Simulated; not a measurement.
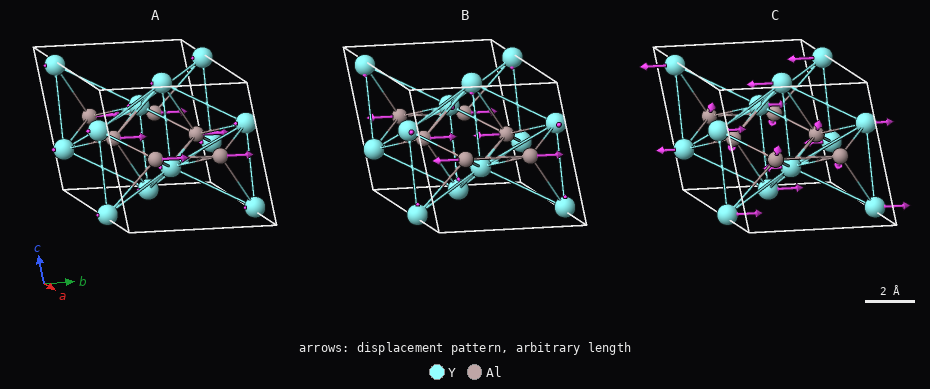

Modes of solid Y$_{2}$Al (a generated structure), space group C2/m (No. 12), at the zone centre. Displacements are drawn as pink arrows; their common scale and sign are arbitrary. A ball-and-stick model of the conventional cell (2 times the calculation's cell), seen slightly off an axis. Lengths and directions refer to the drawn axes.

Level of theory: DFT PBE, scalar-relativistic, plane waves, PAW.

The frequencies depend somewhat on the k-mesh and the smearing.

Q: Which are infrared-active and which Raman-active?

A: A is A_u, infrared-active by symmetry (211 cm⁻¹). B is A_g, Raman-active by symmetry (245 cm⁻¹). C is B_g, Raman-active by symmetry (111 cm⁻¹). The crystal has a centre of inversion, so no mode is both. In a metal the free carriers screen the infrared response.

Cost: the PBE phonon run behind this took 18 min of wall time on 4 threads of Arm Neoverse V2, with a peak memory of 3.4 GiB. The host was shared, and the program was a development build.
